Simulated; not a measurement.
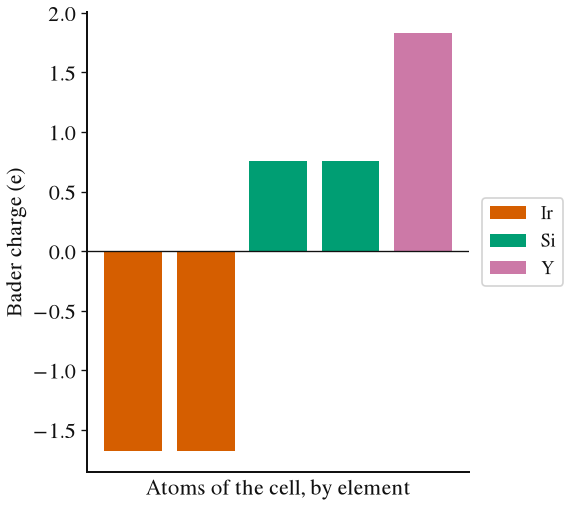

Bader charges of the atoms (positive: electrons lost).

Calculation on YSi2Ir2, space group I4/mmm (No. 139), 5 atoms in the cell, a structure borrowed from another compound.

Method: DFT with PBE0, PAW plane waves, no spin polarisation, 3×3×3 k mesh, Fermi-Dirac smearing of 0.1 eV.

**What are the charges by element?**

The Bader charges are Y +1.83 e, Si +0.76 e and Ir −1.68 e. Summed over the cell, Y gives up most (1.8 e) and Ir takes most (3.4 e).

The structure was built from a prototype or by substitution, so it need not be a known phase. The atoms aren't at rest in this cell (largest force 0.3 eV/Å), so the relaxed material can differ. Spin-orbit coupling is left out, which matters for Ir.

Run time: the run behind this (5 atoms in its input) took 40 s on 2 threads (processor not recorded). The program was a development build.
